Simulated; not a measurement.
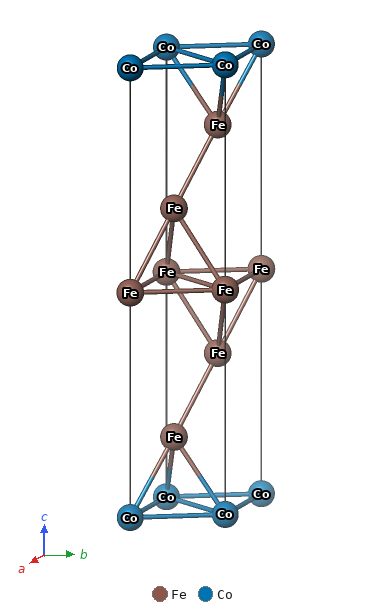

Ball-and-stick drawing of the structure, looking slightly off an axis. The box is the conventional unit cell; atoms on or close to its faces, edges and corners are drawn wherever they repeat. Cell: a = 2.57 Å, b = 2.57 Å, c = 12.41 Å, α = 90.00°, β = 90.00°, γ = 120.00°.

Its origin is a structure type filled with these elements by a generator (whether the compound takes this form wasn't checked). Earlier steps of the study may have refined or changed the cell and positions. A calculation with the program used it as input.

Q: Give a description of the structure.

A: The material is Fe₅Co. It takes space group P-3m1 (No. 164) on a primitive hexagonal lattice. Counting shared atoms by their share gives 5 Fe, 1 Co, or 6 atoms. About every Co there are six Fe and six Co in a cuboctahedral arrangement (about 2.5 Å to Fe, 2.6 Å to Co). Fe takes three kinds of site: 2d with twelve Fe in a cuboctahedral arrangement at about 2.6 Å; 1b with twelve Fe in a cuboctahedral arrangement at about 2.6 Å; 2d with nine Fe and three Co in a cuboctahedral arrangement (about 2.6 Å to Fe, 2.5 Å to Co). The bonds build a three-dimensional framework.

Level of theory and settings: DFT PBE, scalar-relativistic, plane waves, PAW, a cutoff energy of 420 eV, k-mesh 18×18×4, Gaussian smearing of 0.1 eV, collinear spins.

Q: Which atoms carry magnetic moments in this run, and how do they order?

A: The state reached is ferromagnetic. Sizes: Fe 2.6 μB and Co 1.7 μB; net moment 14.5 μB in the run's cell of 6 atoms.

Q: What is the electronic character?

A: No gap: in this calculation bands cross the Fermi level.

Q: State the Bader charges by element.

A: Fe 0.00 to +0.06 e; Co -0.12 e.

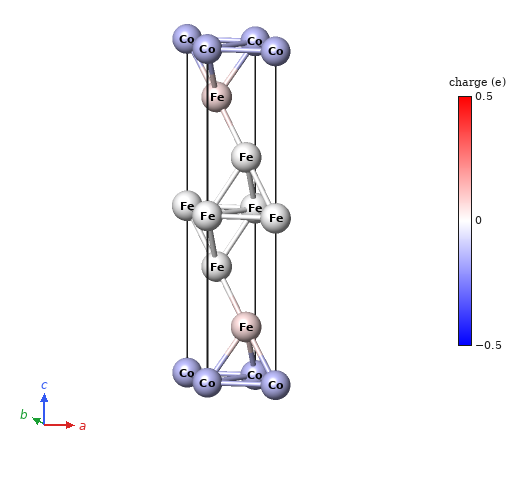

The atoms coloured by those charges. The run's cell of 6 atoms is drawn.

Q: Is this an equilibrium geometry for the method given?

A: Yes. All forces vanish to within 0.01 eV/Å. The pressure is 0.0 GPa, close to zero.

The PBE single point behind this (6 atoms in its input) needed 5.7 min (wall time) on 4 threads of AMD EPYC (Zen 3), with a peak memory of 4.1 GiB. Launch command: `dft run input.yaml --threads 4 --pin off --max-ram 8192MiB --backend cpu --events-out ev --progress --plain --runs-dir out`. The host was shared, and the program was a development build.
